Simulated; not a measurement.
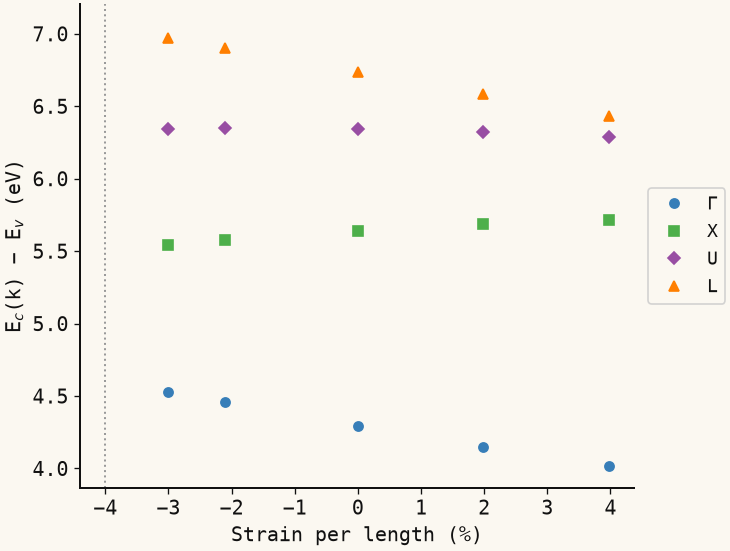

Lowest conduction level at each named k point, counted from the valence-band top at Γ. The names follow the standardised cell of this lattice; in reduced coordinates of the cell that was run, X is (0.5, 0, 0.5), U is (0.625, 0.25, 0.625) and L is (0.5, 0.5, 0.5). One run is left out (dotted line).

System: rocksalt RbBr, space group Fm-3m, 2 atoms in the primitive cell, relaxed with r2SCAN; unstrained, cubic a = 6.922 Å. All lengths are scaled by the strain listed; symmetry fixes the atoms. Points keep the names and reduced coordinates of the unstrained primitive cell. Method: PBE, built-in PAW set, no spin polarisation, no spin-orbit coupling, 6×6×6 k mesh, 420 eV cutoff, Fermi-Dirac smearing of 0.02 eV.

| strain | Γ (eV) | X (eV) | U (eV) | L (eV) |
| --- | --- | --- | --- | --- |
| −3 % | 4.53 | 5.54 | 6.34 | 6.97 |
| −2.11 % | 4.45 | 5.57 | 6.35 | 6.90 |
| 0 % | 4.29 | 5.64 | 6.34 | 6.74 |
| +1.98 % | 4.15 | 5.69 | 6.32 | 6.59 |
| +3.97 % | 4.02 | 5.71 | 6.29 | 6.43 |

Q: Fill in the row for −4 %.

A: Fits through the other points give 4.59 eV at Γ (a straight line), 5.50 eV at X (a parabola), 6.36 eV at U (a straight line) and 7.05 eV at L (a straight line). The run itself gives 4.62, 5.49, 6.34 and 7.05 eV, within 0.03 eV of the estimates.

Spin-orbit coupling is left out, which matters for Br. LDA, GGA and most meta-GGA functionals understate gaps.

Time and hardware: 6 timed runs behind this (PBE single point; inputs of 2 atoms) took 0.64 to 1.8 s of wall time each (median 1.1 s), on 2 to 4 threads (processor not recorded). Launch command of the longest: `dft run input.yaml --threads 2 --pin off --max-ram 2211MiB --backend cpu --events-out ev --progress --plain --runs-dir out`. The program was a development build.
